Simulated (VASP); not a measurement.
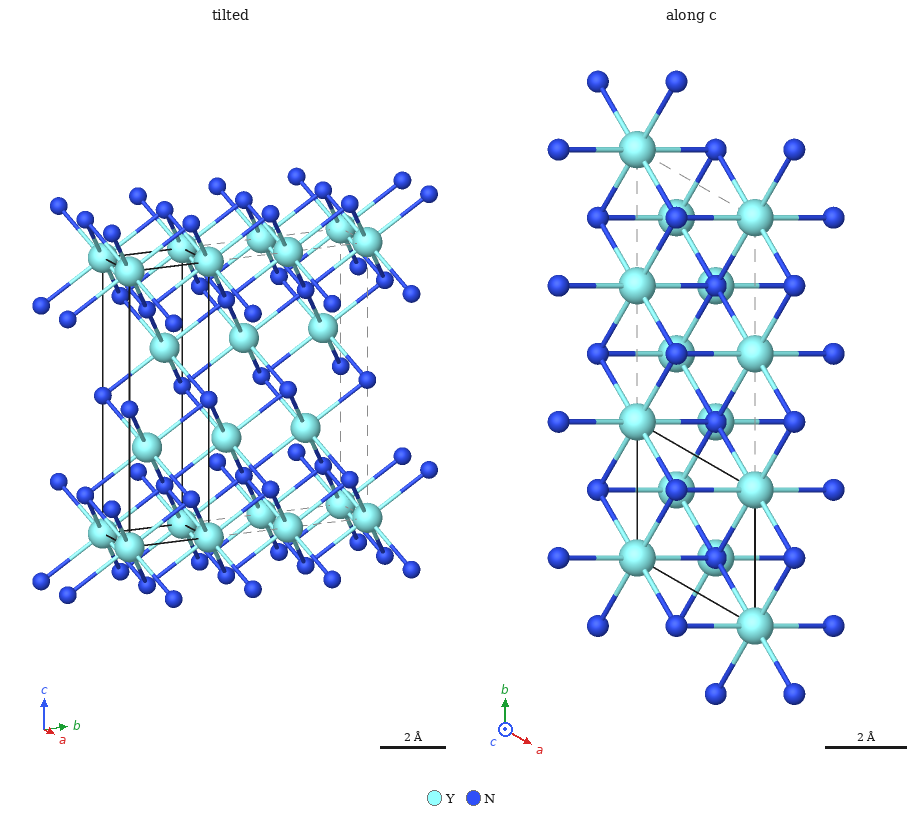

This ball-and-stick model is shown slightly off an axis and along the c axis. The picture spans 1×3×1 cells, one conventional unit cell being drawn with solid lines. A few atoms beyond the faces are included.

YN, space group R-3m (No. 166), a = 3.39 Å, b = 3.39 Å, c = 8.56 Å, α = 90.00°, β = 90.00°, γ = 120.00°.

Calculation details: DFT, PBE, plane waves, PAW in VASP; a kinetic-energy cutoff of 520 eV, k-points about 0.23 Å⁻¹ apart, Fermi-Dirac smearing of 0.02 eV.

Predict the gap.

A semiconductor at this level, with a gap of 0.09 eV, indirect; the smallest direct gap is 0.45 eV.

State the hydrostatic pressure.

The computed pressure is 6.1 GPa (compressed: it would expand).

The cell started as a structure type filled with these elements by a generator (whether the compound takes this form wasn't checked). The cell was then strained or its atoms displaced on purpose. It went into a calculation with VASP.

At this level of theory the cell isn't at rest (compressed, at 6 GPa), so its distances can differ from those at equilibrium, the more so the softer the solid.

Cost: the PBE single point behind this (2 atoms in its input) took 70 s (wall time) on one MPI rank of Intel Xeon Platinum 8488C. The command was `mpirun -np 1 vasp_std`. The host was shared with other jobs, which can slow a run.
